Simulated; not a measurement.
**Band-structure calculation of TiO2**

TiO2 (Fm-3m, 3 atoms in the cell), computed with DFT, PBE, all-electron LAPW, scalar-relativistic, no spin polarisation.

Figures and captions count atoms from 1; the log counts them from 0 in places.

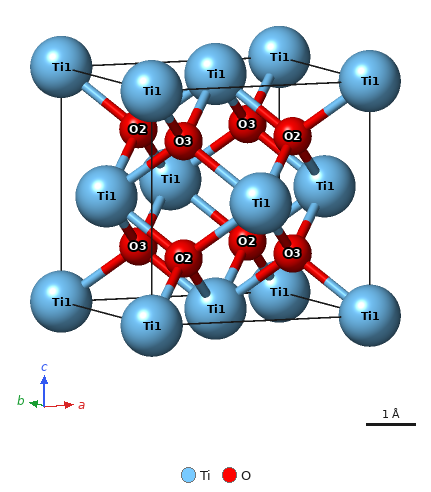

**Figure 1.** The structure (ball-and-stick view of the cell 4 times as large as that of the calculation, set on its symmetry axes, seen slightly off an axis; atoms are numbered from 1 in the order of the input). Near neighbours in the crystal (not all of them lie inside the picture): Ti has 8 O at 2.09 Å; O has 4 Ti at 2.09 Å.

## Summary

| quantity | value |
| --- | --- |
| outcome | converged |
| space group (tolerance 0.01 Å) | Fm-3m (225) |
| electrons in bands | 36 |
| free energy | −27333.3871 eV |
| Fermi energy | 12.707 eV |
| pressure | 0.09 GPa |
| electronic character | gap of 1.12 eV |
| largest force (length of the vector) | under 0.001 eV/Å |
| hardware | 1 thread of Arm Neoverse V2, 24 GiB of memory available, shared host |
| wall time | 21 s |
| peak memory | 0.37 GiB |

## The input
```yaml
crystal:
  lattice:
    - [0.0, 2.4149992214, 2.4149992214]
    - [2.4149992214, 0.0, 2.4149992214]
    - [2.4149992214, 2.4149992214, 0.0]
  atoms:
    - { symbol: Ti, position: [0.0, 0.0, 0.0] }
    - { symbol: O, position: [0.25, 0.25, 0.25] }
    - { symbol: O, position: [0.75, 0.75, 0.75] }
kpoints:
  mp_grid: { grid: [11, 11, 11] }
  band_path:
    path:
      - [0.0, 0.0, 0.0]
      - [0.5, 0.0, 0.5]
      - [0.625, 0.25, 0.625]
      - [0.375, 0.375, 0.75]
      - [0.0, 0.0, 0.0]
      - [0.5, 0.5, 0.5]
      - [0.5, 0.25, 0.75]
      - [0.5, 0.0, 0.5]
    npoints: 14
scf:
  occupations: { method: fermi_dirac, width: 0.05 }
hamiltonian:
  xc: pbe
  pseudopotentials: { kind: all_electron, lapw: { basis_error: 0.001 } }
output:
  forces: true
  stress: true
  eigenvalues: true
  populations: true
  dos: { projected: true, de: 0.2, e_range: [-14, 8] }
```

Command:
```bash
dft run input.yaml --threads 1 --pin off --max-ram 3072MiB --backend cpu --events-out ev --progress --plain --runs-dir out
```

## The program's output
```
Ti: projections on atomic orbitals take those of the free atom 1s2 2s2 2p6 3s2 3p6 3d2 4s2, of charge +0.00 (hamiltonian.pseudopotentials.projection_atoms)
O: projections on atomic orbitals take those of the free atom 1s2 2s2 2p4, of charge +0.00 (hamiltonian.pseudopotentials.projection_atoms)
LAPW: plane waves up to 9.755 Å⁻¹, error target 1.0e-3 eV per atom; small_component_spin mean_spin; O in spheres of 0.963 Å, 8 of its electrons in bands, Dirac shells []; Ti in spheres of 1.128 Å, 20 of its electrons in bands, Dirac shells [] (how accurate: hamiltonian.pseudopotentials.lapw.basis_error, Limitations)
Engine: dft, aarch64-unknown-linux-gnu
Pseudopotentials: kind: all_electron
Pseudopotential: Ti, LAPW, valence charge 20, lapw/all_electron/scalar/gaussian/Ti, Koelling and Harmon's equation, gaussian nucleus
Pseudopotential: O, LAPW, valence charge 8, lapw/all_electron/scalar/gaussian/O, Koelling and Harmon's equation, gaussian nucleus
Functional definition: PBE
  parameter kappa = 0.804
  parameter beta = 0.06672455060314922
  exchange = pbe_x(kappa = kappa, mu = beta*pi^2/3)
  correlation = pbe_c(beta = beta)
Crystal: 3 atoms, lattice volume = 28.170 Å³
Basis set: ecut = 362.5492447478375 eV, 459 PW (Γ), exchange–correlation at level 2
Bands: 22, of which v1, the nominal top of the filled ones, is band 18 counted from 1 (17 counted from 0)
Symmetry: 48 space group operations
Space group: Fm-3m (ITA 225), of the structure as read, at distance tolerance 3.0e-5 Å
k-points: 56 of 1331
Non-local potential: Ti, projectors of the file, none
Non-local potential: O, projectors of the file, none
Initial density: superposition of atomic densities (chi_scale 0.1, normalization cell, long waves kept (reshape's long-wave potential 0.00 eV rms))
Initial wavefunctions: plane waves of lowest kinetic energy (no species holds an atomic orbital)
Functional: x = pbe(κ = 0.804, μ = 0.2195149727645171), c = pbe(β = 0.06672455060314922)
iter 1 solved again at ethr=2.64e-2 eV; its pass at ethr=1.00e-1 eV (dr2=9.50e0 eV) is discarded
SCF iter   1: F=—  HF=-27338.672928 eV  |F-HF|=—  |Δ(HF+E_count)|=         —  Δρ=1.74e-1  dr2=9.50e0  ethr=2.64e-2  ⟨swp⟩=2.0  Hψ=7493  notcnv=0
preconditioner: auto → none  [insulator: Δε(μ)=6.078 eV  Ē_g=19.688 eV  σ=0.050 eV  W_gap=1.00  n_scr=14 (ndim 8)  ℏωp=32.8 eV  f_vac=0.000  D(μ)=0.00/eV (n_scr^D=0)  ε∞_Penn≈3.8]
SCF iter   2: F=—  HF=-27344.572788 eV  |F-HF|=—  |Δ(HF+E_count)|=    5.90e0  Δρ=4.29e-1  dr2=6.43e1  ethr=2.64e-2  ⟨swp⟩=3.0  Hψ=4068  notcnv=0  recentre
SCF iter   3: F=—  HF=-27335.240582 eV  |F-HF|=—  |Δ(HF+E_count)|=    9.33e0  Δρ=1.11e-1  dr2=4.02e0  ethr=2.64e-2  ⟨swp⟩=3.0  Hψ=3904  notcnv=0
SCF iter   4: F=—  HF=-27333.729754 eV  |F-HF|=—  |Δ(HF+E_count)|=    1.51e0  Δρ=5.17e-2  dr2=8.75e-1  ethr=1.12e-2  ⟨swp⟩=2.0  Hψ=3801  notcnv=0
SCF iter   5: F=—  HF=-27333.551206 eV  |F-HF|=—  |Δ(HF+E_count)|=         —  Δρ=3.36e-2  dr2=4.05e-1  ethr=2.43e-3  ⟨swp⟩=3.0  Hψ=4228  notcnv=0
the basis was enlarged: its passes take 377.6 KiB over the memory plan, 1 of 1 planned eigensolver slots
SCF iter   6: F=—  HF=-27333.504204 eV  |F-HF|=—  |Δ(HF+E_count)|=   4.70e-2  Δρ=2.92e-2  dr2=3.03e-1  ethr=1.13e-3  ⟨swp⟩=2.0  Hψ=3714  notcnv=0
SCF iter   7: F=—  HF=-27333.427183 eV  |F-HF|=—  |Δ(HF+E_count)|=   7.70e-2  Δρ=1.69e-2  dr2=1.01e-1  ethr=8.41e-4  ⟨swp⟩=2.0  Hψ=3831  notcnv=0
SCF iter   8: F=—  HF=-27333.397645 eV  |F-HF|=—  |Δ(HF+E_count)|=   2.95e-2  Δρ=8.61e-3  dr2=2.62e-2  ethr=2.81e-4  ⟨swp⟩=2.0  Hψ=3933  notcnv=0
iter 9 solved again at ethr=6.16e-6 eV; its pass at ethr=7.28e-5 eV (dr2=2.22e-3 eV) is discarded
SCF iter   9: F=—  HF=-27333.387994 eV  |F-HF|=—  |Δ(HF+E_count)|=   9.65e-3  Δρ=2.50e-3  dr2=2.22e-3  ethr=6.16e-6  ⟨swp⟩=2.0  Hψ=6411  notcnv=0
SCF iter  10: F=—  HF=-27333.387070 eV  |F-HF|=—  |Δ(HF+E_count)|=   9.23e-4  Δρ=1.58e-4  dr2=8.85e-6  ethr=6.15e-6  ⟨swp⟩=2.0  Hψ=3816  notcnv=0
SCF iter  11: F=-27333.387066 eV  HF=-27333.387066 eV  |F-HF|=5.97e-8  |Δ(HF+E_count)|=   4.07e-6  Δρ=8.40e-6  dr2=2.29e-8  ethr=2.46e-8  ⟨swp⟩=2.0  Hψ=3808  notcnv=0
SCF 1 converged in 11 iterations: F = -27333.387066 eV  dr2 = 2.29e-8
```

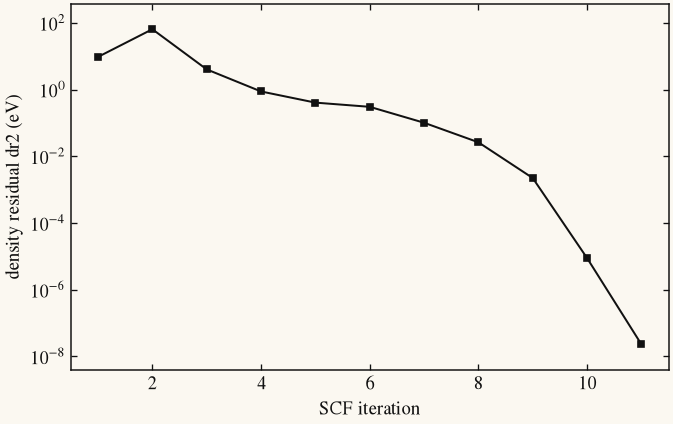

**Figure 2.** Convergence of the self-consistent field: density residual dr2 against the SCF iteration. The residual comes down, with one marked jump up, by a factor of about 7, at step 2.

```
NSCF: frozen V_eff on 99 k-points
SCF converged after 11 iterations
Free energy (F): -27333.387066 eV
Harris-Foulkes:  -27333.387066 eV  (|F-HF|=5.97e-8)
Internal energy: -27333.387066 eV  (E = F + TS)
E sigma→0 (E₀):  -27333.387066 eV
Entropy (-TS):   -0.000000 eV (-0.000 meV/atom)
Fermi energy:    12.706736 eV
--- Per-component energies (eV) ---
  E_band       = -5719.046539
  E_kinetic    = 27550.888540
  E_xc         = -1613.444899
  E_electrostatic = -53270.830708  (all electrons and nuclei)
  E_smearing   = -0.000000  (= −TS)
  E_closure    = 0.000000  (closes the sum)
  E_atoms      = -27308.428057  (free atoms, spherical and without spin; not in F)
  Σ components = -27333.387066   (vs F -27333.387066, Δ=0.00e0)
  Basis errors (estimates in eV, not in F): energy 3.7e-4 per atom: plane waves 3.2e-4 (1.8e-4 summed), levels above the bands 4.2e-32, relativity 7.2e-8, radial functions 4.2e-5, core shells 9.8e-14; eigenvalues (radial functions only) 2.7e-6; not estimated: angular momenta, meshes, grids; target (lapw.basis_error) 1.0e-3; muffin-tin radii O 0.963 Å, Ti 1.128 Å
--- Forces (eV/Å), atoms counted from 1 ---
  atom   1  Ti     0.00000000    -0.00000000     0.00000000
  atom   2  O     -0.00000000     0.00000000     0.00000000
  atom   3  O      0.00000000    -0.00000000     0.00000000
  max |Σ_I F_I| component: 1.04e-17 eV/Å
--- Stress (GPa, compression-positive) ---
        0.085932       0.000000       0.000000
        0.000000       0.085932      -0.000000
        0.000000      -0.000000       0.085932
  P = ⅓ Tr σ = 0.0859 GPa (0.859 kbar)
--- Band table (eV; the first three rows and the last of 56) ---
  k-point 0: bands = ["-520.5240", "-492.8397", "-492.8397", "-427.7621", "-427.7621", "-427.7621", "-45.6168", "-21.7086", "-21.7086", "-21.7086", "-7.4175", "-3.7179", "6.2753", "6.2753", "6.2753", "11.2914", "11.2914", "11.2914", "13.2664", "13.2664", "17.3768", "17.3768"]
  k-point 1: bands = ["-520.5240", "-492.8397", "-492.8397", "-427.7621", "-427.7621", "-427.7621", "-45.6152", "-21.7276", "-21.7108", "-21.7108", "-7.3213", "-3.8311", "6.3509", "6.3509", "6.4908", "11.0589", "11.0589", "11.0594", "13.4466", "13.4466", "17.1418", "17.2998"]
  k-point 2: bands = ["-520.5240", "-492.8397", "-492.8397", "-427.7621", "-427.7621", "-427.7621", "-45.6108", "-21.7780", "-21.7168", "-21.7168", "-7.0532", "-4.1238", "6.5610", "6.5610", "7.0576", "10.4957", "10.5891", "10.5891", "13.7378", "13.7378", "16.5069", "17.1286"]
  k-point 55: bands = ["-520.5240", "-492.8397", "-492.8397", "-427.7621", "-427.7621", "-427.7621", "-45.5894", "-21.8746", "-21.8554", "-21.7755", "-5.3790", "-5.3742", "6.0066", "6.5200", "8.6677", "8.9943", "10.2499", "11.8089", "13.9742", "14.2556", "15.2882", "15.4371"]
--- Löwdin populations: 3 sites ---
  site symbol       q [e]
     0     Ti     20.5713
     1      O      8.6756
     2      O      8.6756
  spilling = 0.002040 (of n_electrons = 38.000000)
```

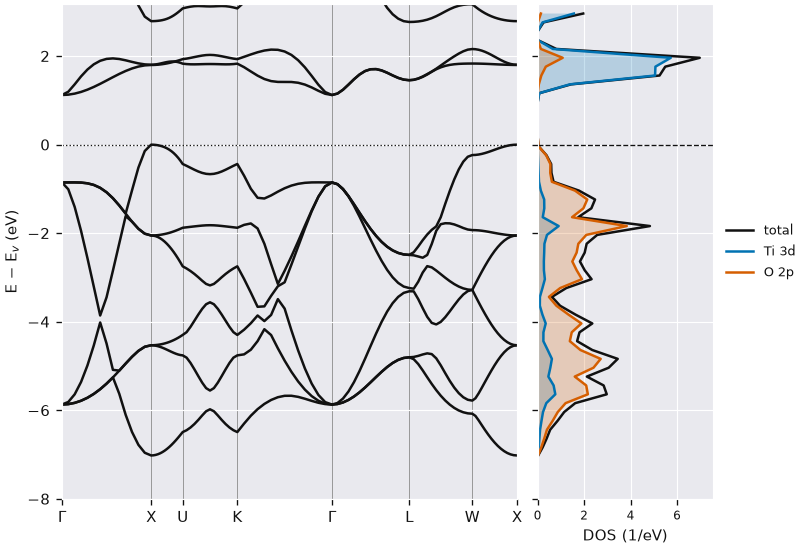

**Figure 3.** Band structure along Γ–X–U–K–Γ–L–W–X and density of states (projected on atomic shells), with energies from the valence-band top. There is a gap of 1.12 eV on this path, indirect, from X to Γ.
